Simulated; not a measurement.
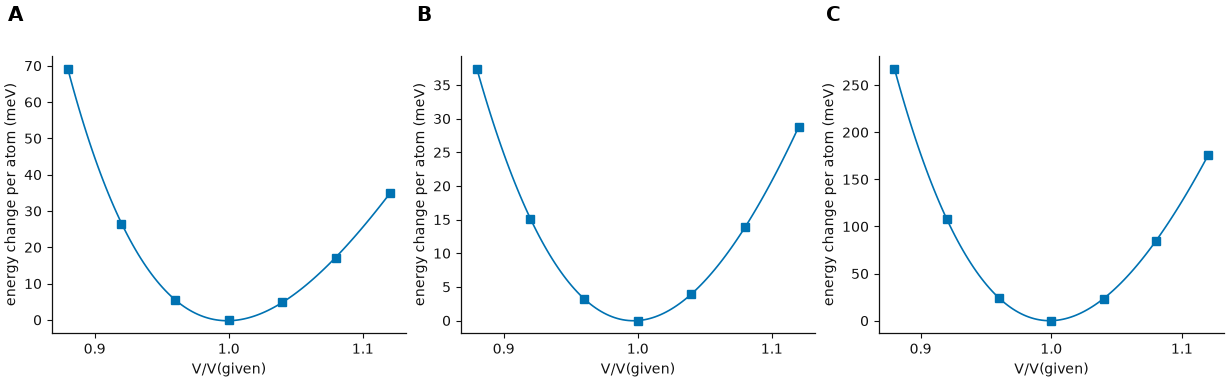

Each panel shows the energy change per atom against V/V(given) for one of these solids: Hg, Fm-3m (No. 225), 22.0 Å³/atom; Ru, P6_3/mmc (No. 194), 13.1 Å³/atom; Yb, P6_3/mmc (No. 194), 29.7 Å³/atom.

Method: plane-wave DFT, scalar-relativistic PAW made under PBE with cores redone for the functional, no dispersion; the given relaxed cell is scaled uniformly, energy at zero smearing counts from the unscaled cell, pressure at the given Fermi-Dirac smearing is positive in compression. Level: LDA, no spin polarisation.

### Match the panels to the solids.

A is Hg (energy change per atom from 0.00 meV to 69.18 meV, V0 22 Å³/atom, B0 49.1 GPa); B is Yb (energy change per atom from 0.00 meV to 37.42 meV, V0 29.57 Å³/atom, B0 24.5 GPa); C is Ru (energy change per atom from 0 meV to 267 meV, V0 13.13 Å³/atom, B0 362 GPa).

Timing: 21 timed runs behind this took 0.95 to 11 s of wall time each (median 3.1 s), on 2 threads of Arm Neoverse V1 or Arm Neoverse V2 (where recorded). Some hosts were shared, so the times are rough. The program was a development build.
